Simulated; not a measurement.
ZrAs: several calculations on one system

Part 1: Relaxation

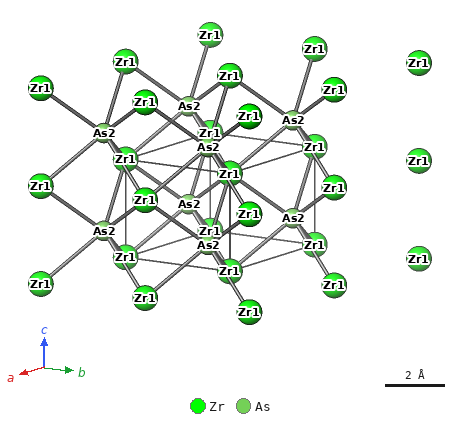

A crystal of ZrAs (built on the WC type), before the relaxation. The picture is a ball-and-stick view of the cell of the calculation, repeated 2 × 2 × 2 with one cell outlined, seen from a free direction.

Case: volume × 1.070.

These are results of DFT PBE, scalar-relativistic, plane waves, PAW, not measurements.

Input
```yaml
crystal:
  lattice:
    - [3.7799112777, 0.0, 0.0]
    - [-1.8899556389, 3.2734991905, 0.0]
    - [0.0, 0.0, 3.5952831027]
  atoms:
    - { symbol: Zr, position: [0.0, 0.0, 0.0] }
    - { symbol: As, position: [0.6666666667, 0.3333333333, 0.5] }
basis:
  ecutwfc: 420
  ecutrho_ratio: 4
kpoints:
  mp_grid: { grid: [10, 10, 10] }
hamiltonian:
  xc: pbe
scf:
  occupations: { method: gaussian, width: 0.05 }
output:
  forces: true
  stress: true
  eigenvalues: true
relax:
  f_tol: 0.01
  max_steps: 40
  cell: { stress_tol: 0.1, fix: [volume] }
```

Run as
```bash
dft run input.yaml --threads 2 --pin off --max-ram 2662MiB --backend cpu --events-out ev --progress --plain --runs-dir out
```

What does the optimiser find from here?

No atom moves by more than 0.005 Å relative to the cell. The drawn cell changes at constant volume: a = b 3.780 → 3.788 Å (+0.2 %), c 3.595 → 3.580 Å (−0.4 %). The space group stays P-6m2 (No. 187). The energy falls by 0.2 meV per atom in 1 accepted move (3 points after the start). All forces vanish by symmetry, so only the cell relaxes. Pressure: −6.63 GPa at the start and −6.51 GPa at the end. The line search rejected the trial step at point 1 of the run, counted from 0. The SCF was repeated once at an unchanged geometry on a basis and grid sized afresh for the cell, which shifted the energy by less than 0.05 meV per atom at most. The run took 13 s on 2 threads of Arm Neoverse V2, with other jobs on the host, peak memory 0.4 GiB.

The structure at the end:

```xyz
2
Lattice="3.7879 0.0000 0.0000 -1.8939 3.2804 0.0000 0.0000 0.0000 3.5802" Properties=species:S:1:pos:R:3 pbc="T T T"
Zr   -1.8939    3.2804    0.0000
As    1.8939    1.0935    1.7901
```

Part 2: Relaxation

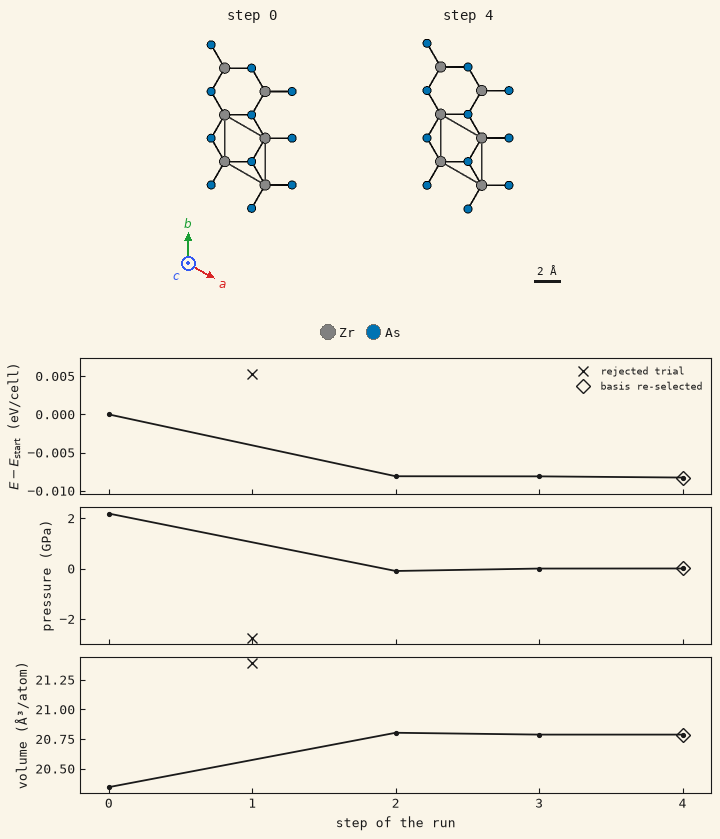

First and last geometry of a relaxation of solid ZrAs (built on the WC type), with the history of the run. The picture is a ball-and-stick view of the cell of the calculation, repeated 1 × 2 × 1 with one cell outlined, seen along the c axis.

All numbers below come from DFT PBE, scalar-relativistic, plane waves, PAW. Settings: plane-wave cutoff 420 eV; k-point mesh 10 × 10 × 10; occupations gaussian; smearing width 0.05 eV; no spin polarisation; cell and atoms relaxed; force threshold 0.01 eV/Å; at most 60 steps.

Q: Read the history and describe the run.

A: It converged. The atoms keep their places relative to the cell (all moves are under 0.005 Å). Cell: a = b 3.638 → 3.685 Å (+1.3 %), c 3.550 → 3.536 Å (−0.4 %). Volume +2.2 %. Among the contacts that change: As–Zr 2.750 → 2.766 Å. The space group stays P-6m2 (No. 187). After 2 accepted moves (4 points after the start) the energy has fallen by 8.3 meV per cell of the calculation. All forces vanish by symmetry, so only the cell relaxes. Pressure: 2.19 GPa at the start and 0.01 GPa at the end. The line search rejected the trial step at point 1 of the run, counted from 0. The SCF was repeated once at an unchanged geometry on a basis and grid sized afresh for the cell, which shifted the energy by 0.2 meV per cell of the calculation at most. Cost: 15 s on 2 threads of Arm Neoverse V2, with other jobs on the host, peak memory 0.39 GiB.

Part 3: A change

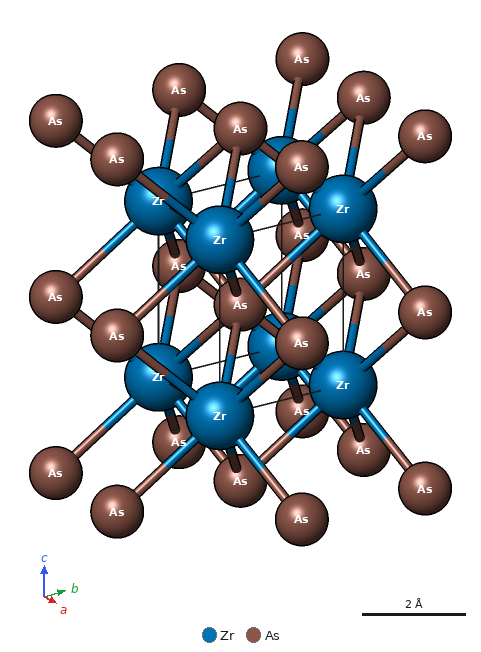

Reference structure: solid ZrAs (built on the WC type). A ball-and-stick model of the cell of the calculation, seen slightly off an axis.

All numbers below come from an electronic-structure code, DFT PBE, scalar-relativistic, plane waves, PAW. Set-up: plane-wave cutoff 420 eV; k-point mesh 10 × 10 × 10; occupations gaussian; smearing width 0.05 eV; no spin polarisation.

Now this is done to it. The cell is strained by −1.0 % along c and none across it (volume −1.0 %), the atoms keeping their fractional coordinates. No relaxation follows.

Input file:
```yaml
crystal:
  lattice:
    - [3.6848312681, 0.0, 0.0]
    - [-1.842415634, 3.1911574869, 0.0]
    - [0.0, 0.0, 3.5003583779]
  atoms:
    - { symbol: Zr, position: [0.0, 0.0, 0.0] }
    - { symbol: As, position: [0.6666666667, 0.3333333333, 0.5] }
basis:
  ecutwfc: 420
  ecutrho_ratio: 4
kpoints:
  mp_grid: { grid: [10, 10, 10] }
hamiltonian:
  xc: pbe
scf:
  occupations: { method: gaussian, width: 0.05 }
output:
  forces: true
  stress: true
  eigenvalues: true
```

Launched with:
```bash
dft run input.yaml --threads 2 --pin off --max-ram 2662MiB --backend cpu --events-out ev --progress --plain --runs-dir out
```

> What does the calculation give for the changed structure?

It costs 1.8 meV per atom. Pressure: 0.0 GPa before, 1.4 GPa after. The principal stresses (compression positive) are 2.7 GPa along c and 0.8 GPa across it. All forces vanish by symmetry. Among the bonded contacts that change: As–Zr 2.766 → 2.755 Å. The space group stays P-6m2 (No. 187).

Part 4: Distortion

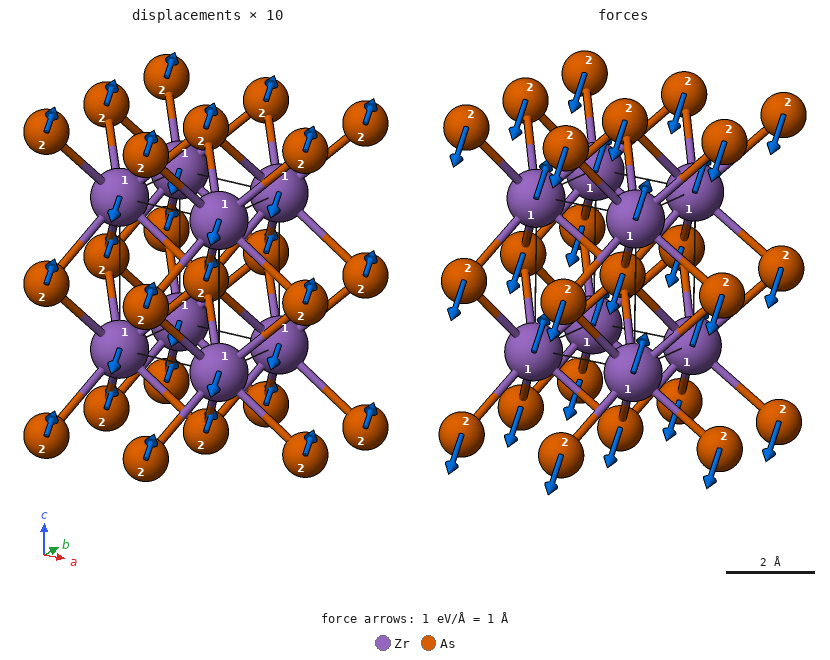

Left: crystalline ZrAs (built on the WC type), with blue arrows for the displacements applied to it (without the part that the change of the cell carries along). Right: the displaced structure with the computed forces. Besides, the cell is strained by +2.2 % along [2 1 3], −1.0 % along [1 −3 −1], −1.4 % roughly along [2 2 −1] (volume −0.2 %). Style: ball-and-stick. Shown: the cell of the calculation, slightly off an axis.

Theory: DFT PBE, scalar-relativistic, plane waves, PAW. Settings: plane-wave cutoff 420 eV; k-point mesh 10 × 10 × 10; occupations gaussian; smearing width 0.05 eV; no spin polarisation.

Question: Where do the forces point?

Answer: Atoms are displaced by 0.08 Å relative to the cell: As2 0.08 Å along [0 1 1], Zr1 0.08 Å along [0 −1 −1]. No relaxation follows. Among the bonded contacts that change: As–Zr 2.766 → 2.647 to 2.888 Å. The space group (tolerance 0.01 Å) goes from P-6m2 (No. 187) to P1 (No. 1). Energy change: +51.6 meV per atom. The pressure goes from 0.0 to 1.0 GPa. The principal stresses (compression positive) are 5.0 GPa roughly along [3 3 −1], 1.3 GPa along [−1 2 3], −3.3 GPa along [3 −1 3]. The largest forces, 1.1 eV/Å, act on Zr1 and As2; on Zr1 it points along [0 1 1]. The forces point straight back along the displacements (cosine −1.00).
